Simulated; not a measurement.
System KGaF4 (space group P4/mbm, No. 127); source of the atomic positions: the end point of a relaxation (final pressure about 5 GPa) with DFT, PAW plane waves, r2scan; the starting structure was generated, so it need not be a known form of this composition.

```cif
data_structure
_symmetry_space_group_name_H-M 'P 1'
_symmetry_Int_Tables_number 1
_cell_length_a 5.0865
_cell_length_b 5.0865
_cell_length_c 6.0795
_cell_angle_alpha 90.000
_cell_angle_beta 90.000
_cell_angle_gamma 90.000
_cell_volume 157.29
loop_
_atom_site_label
_atom_site_type_symbol
_atom_site_fract_x
_atom_site_fract_y
_atom_site_fract_z
_atom_site_occupancy
K1 K 0.00000 0.50000 0.50000 1
K2 K 0.50000 0.00000 0.50000 1
Ga1 Ga 0.00000 0.00000 0.00000 1
Ga2 Ga 0.50000 0.50000 0.00000 1
F1 F 0.32722 0.82722 0.00000 1
F2 F 0.17278 0.32722 0.00000 1
F3 F 0.67278 0.17278 0.00000 1
F4 F 0.82722 0.67278 0.00000 1
F5 F 0.00000 0.00000 0.30070 1
F6 F 0.50000 0.50000 0.69930 1
F7 F 0.00000 0.00000 0.69930 1
F8 F 0.50000 0.50000 0.30070 1
```

Describe how the polyhedra about Ga are linked (bonds: F–Ga below 2.1 Å).

Ga: GaF6 octahedron, sharing corners with four neighbours.

They form layers of corner-sharing octahedra parallel to (001). Their corner atoms also have K as close neighbours (those links are not drawn).

Centre to centre across a shared corner: 3.60 Å.

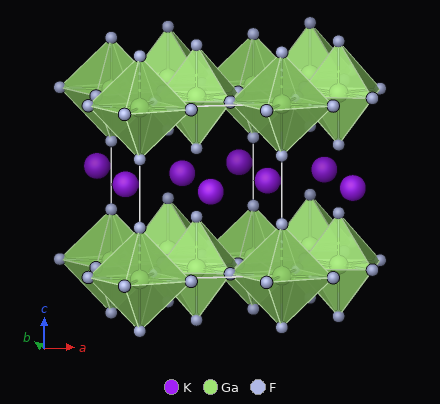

Polyhedra are drawn about Ga (bonds: F–Ga below 2.1 Å); other atoms are plain spheres.

The run behind this (12 atoms in its input) needed 1.9 min of wall time on 2 threads of Arm Neoverse V2. Launch command: `dft run input.yaml --threads 2 --pin off --max-ram 3584MiB --backend cpu --events-out ev --progress --plain --runs-dir out`. The host was shared, and the program was a development build.
